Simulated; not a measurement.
```yaml
crystal:
  lattice:
    - [5.61911, 0.00000, 0.00000]
    - [0.00000, 5.61911, 0.00000]
    - [0.00000, 0.00000, 5.61911]
  atoms:
    - { symbol: Dy, position: [0.50000, 0.00000, 0.00000] }
    - { symbol: Dy, position: [0.00000, 0.50000, 0.00000] }
    - { symbol: Dy, position: [0.00000, 0.00000, 0.50000] }
    - { symbol: Dy, position: [0.50000, 0.50000, 0.50000] }
    - { symbol: S, position: [0.00000, 0.00000, 0.00000] }
    - { symbol: S, position: [0.50000, 0.50000, 0.00000] }
    - { symbol: S, position: [0.50000, 0.00000, 0.50000] }
    - { symbol: S, position: [0.00000, 0.50000, 0.50000] }
```

Space group Fm-3m; started from the rocksalt prototype, which need not be the ambient phase; the SCF solution may not be the lowest one; no Hubbard U on the f states and no spin–orbit coupling; spin-polarised.

These are results of DFT PBE, scalar-relativistic, plane waves, PAW, not measurements.

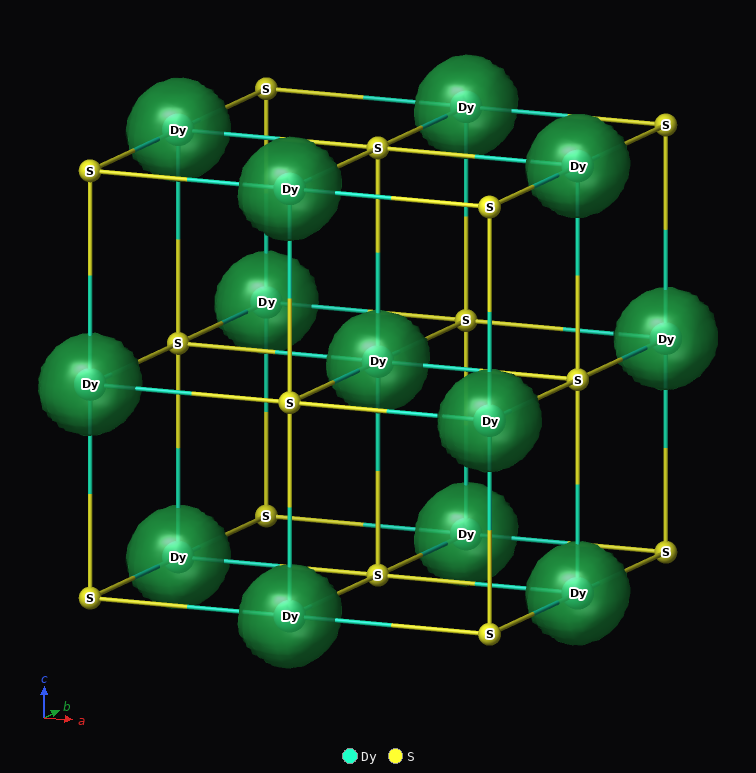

DyS. Isosurfaces of the magnetisation density (up minus down) at +0.8 (green) and −0.8 e/Å³ (red), seen slightly off an axis. Sticks mark near contacts.

The density is the valence pseudo-density of a PAW calculation; it isn't the true density close to the nuclei.

Q: Where is the spin, and how is it ordered?

A: The spin density sits on Dy: +4.4 μB (×4) in one cell of 8 atoms: parallel moments, as they must be, since the calculation's own cell holds one magnetic site. The cell of the calculation (2 atoms) carries 4.4 μB of net spin moment. Only one sign reaches the isovalue.

Cost: the run behind this (2 atoms in its input, 3 SCF iterations) took 17 s on 2 threads of Arm Neoverse V2, with a peak memory of 0.55 GiB. Command: `dft run input.yaml --threads 2 --pin off --max-ram 2662MiB --backend cpu --events-out ev --progress --plain --runs-dir out`. The host was shared, so the time is rough. The program was a development build.
